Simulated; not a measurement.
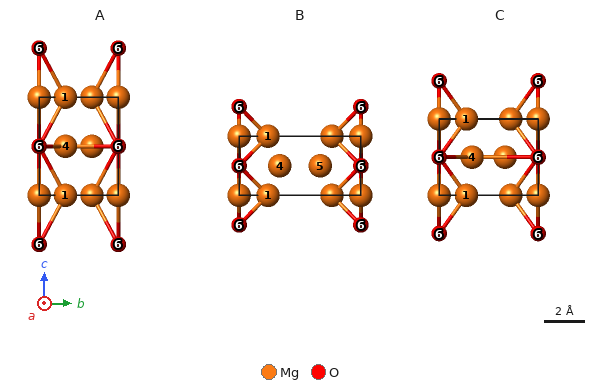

3 geometries from one relaxation of crystalline Mg₅O (a generated structure, set up in P-62m) (coarse preliminary run), in shuffled order. The picture is a ball-and-stick view of the cell of the calculation, seen along the a axis.

Level of theory: DFT PBE, scalar-relativistic, plane waves, PAW. (plane-wave cutoff 420 eV; k-point mesh 6 × 6 × 4; occupations gaussian; smearing width 0.1 eV; no spin polarisation; cell and atoms relaxed; force threshold 0.04 eV/Å; at most 70 steps)

Q: Put them in the order of the run, from the start to the converged end.

A: A, C, B. They are steps 0, 9, 28, at +824 meV per atom, +517 meV per atom relative to the last. After 23 accepted moves (28 points after the start) the energy has fallen by 824 meV per atom. Largest force component: 0.47 eV/Å at the start, 0.019 eV/Å at the end. Pressure: 21.45 GPa at the start and −0.05 GPa at the end. The line search rejected the trial steps at points 13, 15 of the run, counted from 0. The SCF was repeated 3 times at an unchanged geometry on a basis and grid sized afresh for the cell, which shifted the energy by 215 meV per atom at most. The largest moves relative to the cell, 0.66 Å, are those of Mg atoms. O stays in place. The volume changes by +42.5 %, with a = b 4.573 → 7.031 Å (+53.8 %), c 4.909 → 2.958 Å (−39.7 %). Among the contacts that change: Mg–Mg 2.646 → 4.752 Å, Mg–Mg 2.640 → 4.059 Å, Mg–O 2.640 → 4.059 Å, Mg–O 2.885 → 2.230 Å. The space group stays P-62m (No. 189).

Cost: the PBE cell relaxation behind this (6 atoms in its input) took 3.4 min of wall time on one thread of Intel Xeon Platinum 8259CL (Skylake/Cascade Lake), with a peak memory of 0.44 GiB. The command was `dft run input.yaml --threads 1 --pin off --max-ram 2560MiB --backend cpu --events-out ev --progress --plain --runs-dir out`. The host was shared, so the time is rough. The program was a development build.
